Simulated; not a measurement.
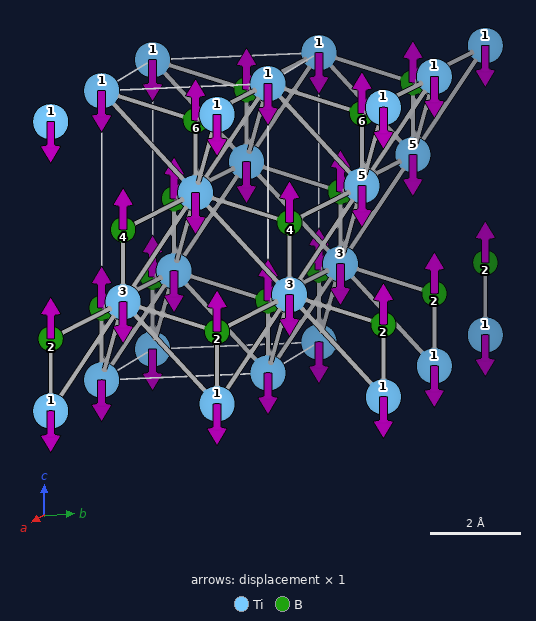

A relaxation of a crystal of TiB (a generated structure, set up in R3m). The starting structure is drawn; purple arrows show the displacements (the part carried along by the change of the cell is left out), at their true length.

Style: ball-and-stick. Shown: the cell of the calculation, reduced to other axes, repeated 2 × 2 × 1 with one cell outlined, slightly off an axis. Lengths and directions refer to the drawn axes.

Case: stacking ABC.

Level of theory: DFT PBEsol, scalar-relativistic, plane waves, PAW. Settings: plane-wave cutoff 420 eV; k-point mesh 12 × 12 × 7; occupations gaussian; smearing width 0.1 eV; no spin polarisation; cell and atoms relaxed; force threshold 0.01 eV/Å; at most 45 steps.

Question: Describe the change and its energy.

Answer: After 16 accepted moves (18 points after the start) the energy has fallen by 1823 meV per atom. Largest force component: 9.2 eV/Å at the start, under 0.0001 eV/Å at the end. The pressure goes from 21.01 to 0.01 GPa. The SCF was repeated twice at an unchanged geometry on a basis and grid sized afresh for the cell, which shifted the energy by 3.1 meV per atom at most. The largest moves relative to the cell, 0.97 Å, are those of Ti1, B2, Ti3, B4, Ti5 and B6. B6 goes along +c. Largest moves by element: B 0.97 Å, Ti 0.97 Å. Cell: a = b 3.830 → 3.172 Å (−17.2 %), c 6.620 → 7.790 Å (+17.7 %). Volume −19.3 %. Some distances before and after: Ti1–B2 1.655 → 3.895 Å, B2–Ti5 3.535 → 2.245 Å, Ti1–Ti1 3.830 → 3.172 Å, Ti1–Ti3 3.124 → 3.177 Å. New near contacts form: B2–Ti5 (3.53 → 2.24 Å), Ti1–B4 (3.53 → 2.24 Å), Ti3–B6 (3.53 → 2.24 Å). Near contacts open: Ti1–B2 (1.65 → 3.89 Å), Ti3–B4 (1.65 → 3.89 Å), Ti5–B6 (1.65 → 3.89 Å). Bond angles that change, for instance: Ti5–B4–Ti5 114.3° → 89.9°. The space group (tolerance 0.01 Å) goes from R3m (No. 160) to Fm-3m (No. 225).

Cost: the PBEsol cell relaxation behind this (6 atoms in its input) took 8.2 min of wall time on one thread of Arm Neoverse V2, with a peak memory of 0.49 GiB. The command was `dft run input.yaml --threads 1 --pin off --max-ram 2560MiB --backend cpu --events-out ev --progress --plain --runs-dir out`. The host was shared with other jobs. The program was a development build.
